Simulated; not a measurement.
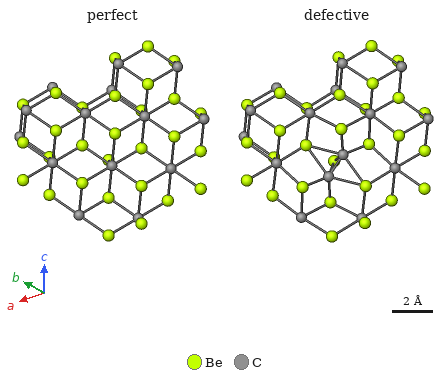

Left: perfect Be$_{2}$C. Right: the same region with one point defect, after relaxing the atoms in a supercell of 96 sites. The picture is a ball-and-stick view of the atoms within 5.4 Å of one point, in a slice 3.4 Å thick across the line of sight, seen from a free direction.

All numbers below come from an electronic-structure code, DFT, PBEsol, PAW, plane waves. Set-up: plane-wave cutoff 420 eV; k-point mesh 1 × 1 × 1; mesh shifted by (0.25, 0.25, 0.25); no spin polarisation. Fermi-Dirac smearing of 0.01 eV. The axes drawn are those of the host's conventional cell.

What kind of defect was made?

An extra carbon atom is put between the host's atoms (an interstitial).

The charge state of the cell is 0.

What does the relaxation do around it?

The C atom starts at a place that has, in the undisturbed host, about 4 Be at 1.62 Å, 1 C at 1.62 Å around it and ends with 1 C at 1.35 Å. Of the host's atoms, a carbon atom moves furthest from its site, by 0.68 Å. The C atom itself moves about 1.22 Å from where it was put, the exact value depending on how a shift of the host is counted.

Timing: the PBEsol relaxation behind this (97 atoms in its input) took 2.2 min of wall time on 7 threads of Arm Neoverse V2. The command was `dft run in.yaml --threads 7 --pin off --max-ram 13300MiB --runs-dir r --events-out ev --progress --plain`. The machine was shared with other jobs. The program was a development build.
